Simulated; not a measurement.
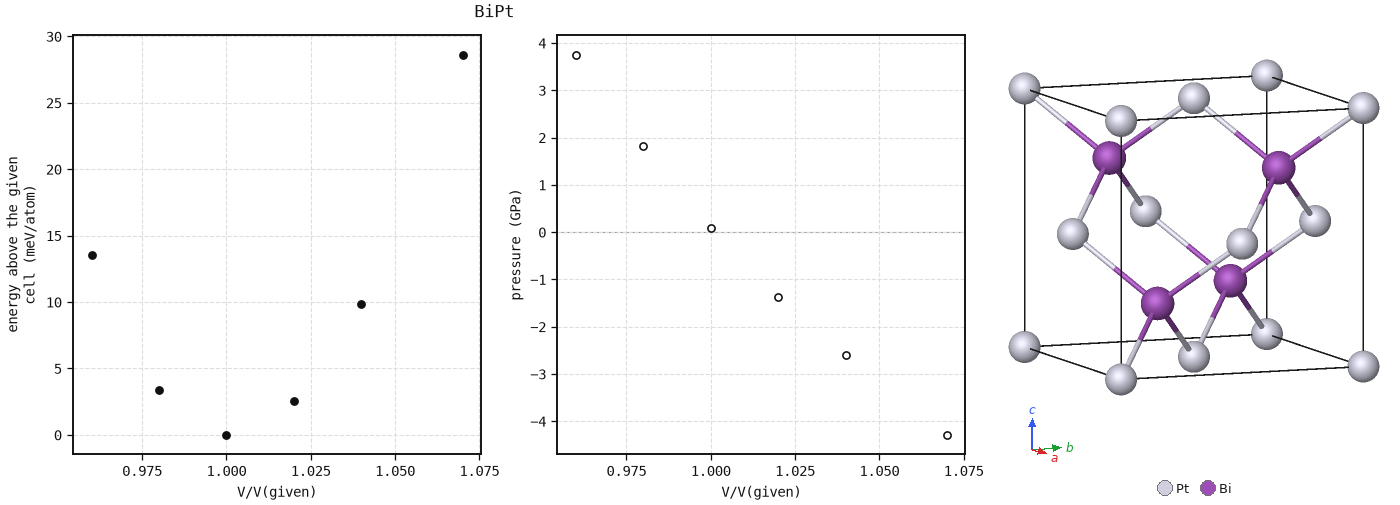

Plotted: energy above the given cell and pressure against V/V(given) for BiPt, space group F-43m (No. 216) (cell built by us, not taken from a database). The conventional cell is drawn beside the plot.

The given structure:
```
CELL_PARAMETERS angstrom
0.00000 3.08195 3.08195
3.08195 0.00000 3.08195
3.08195 3.08195 0.00000
ATOMIC_POSITIONS crystal
Pt 0.00000 0.00000 0.00000
Bi 0.25000 0.25000 0.25000
```

Calculation: plane-wave density functional theory, PAW datasets, Gaussian smearing 0.05 eV: equation of state, the given cell scaled in volume with shape and atoms relaxed at each volume (as far as symmetry leaves them free). Level: r2SCAN, no spin polarisation.

- PAW set: soft_2
- wave cutoff: 500 eV
- k mesh: 10×10×10
- symmetry use: detected

V(given) is 29.27 Å³/atom.

Q: At which V/V(given) is the energy above the given cell least?

A: The lowest computed point is at V/V(given) 1.00 (0.00 meV/atom).

Q: What does the pressure do across the range?

A: It falls from 3.756 GPa at V/V(given) 0.96 to −4.288 GPa at 1.07, and changes sign near 1.00.

Q: What does the calculation give for the fitted volume?

A: 29.3 Å³/atom.

Q: What does the calculation give for the bulk modulus?

A: 78.8 GPa.

Q: Is there a gap?

A: No, the levels on the k mesh show a metal at every point.

Run times: 6 of the runs behind this (r2SCAN single point; inputs of 2 atoms) took 10 to 70 s of wall time each (median 11 s), on 2 threads of Arm Neoverse N1. Launch command: `dft run input.yaml --threads 2 --pin off --max-ram 2662MiB --backend cpu --events-out ev --progress --plain --runs-dir out`. The hosts were shared, so the times are rough. The program was a development build.
